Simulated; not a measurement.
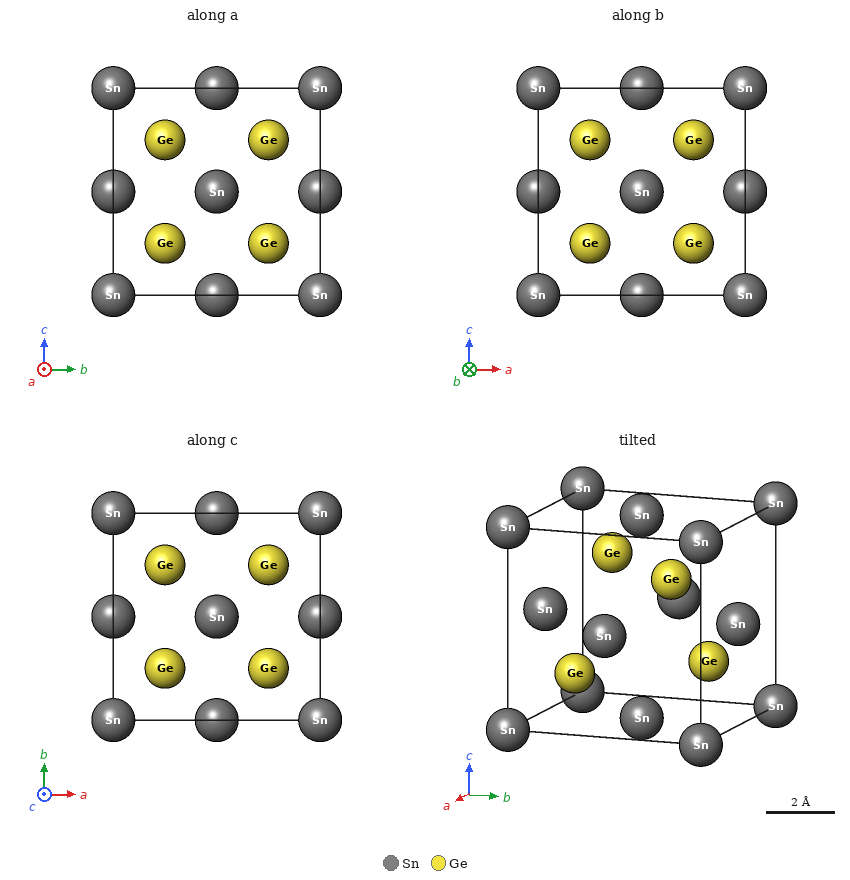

The crystal in a spheres-only representation, seen along the a axis, along the b axis, along the c axis and slightly off an axis. The edges of the conventional unit cell are marked.

Lattice parameters: a = 6.1240 Å, b = 6.1240 Å, c = 6.1240 Å, α = 90.000°, β = 90.000°, γ = 90.000°.

Reconstruct the structure as a CIF in P1 with every atom of the cell.

```cif
data_structure
_symmetry_space_group_name_H-M 'P 1'
_symmetry_Int_Tables_number 1
_cell_length_a 6.1240
_cell_length_b 6.1240
_cell_length_c 6.1240
_cell_angle_alpha 90.000
_cell_angle_beta 90.000
_cell_angle_gamma 90.000
_cell_volume 229.67
loop_
_atom_site_label
_atom_site_type_symbol
_atom_site_fract_x
_atom_site_fract_y
_atom_site_fract_z
_atom_site_occupancy
Sn1 Sn 0.0000 0.0000 0.0000 1
Ge1 Ge 0.2500 0.2500 0.7500 1
Sn2 Sn 0.0000 0.5000 0.5000 1
Ge2 Ge 0.2500 0.7500 0.2500 1
Sn3 Sn 0.5000 0.0000 0.5000 1
Ge3 Ge 0.7500 0.2500 0.2500 1
Sn4 Sn 0.5000 0.5000 0.0000 1
Ge4 Ge 0.7500 0.7500 0.7500 1
```

The initial geometry was a structure type filled with these elements by a generator (whether the compound takes this form wasn't checked). Earlier steps of the study may have refined or changed the cell and positions. It went into a calculation with the program.

Run time: a run of the PBEsol single point behind this (2 atoms in its input) took 3.2 s of wall time on one thread of Arm Neoverse N1. The command was `dft run input.yaml --threads 1 --pin off --max-ram 1228MiB --backend cpu --events-out ev --progress --plain --runs-dir out`. The host was shared, so the time is rough. The program was a development build.
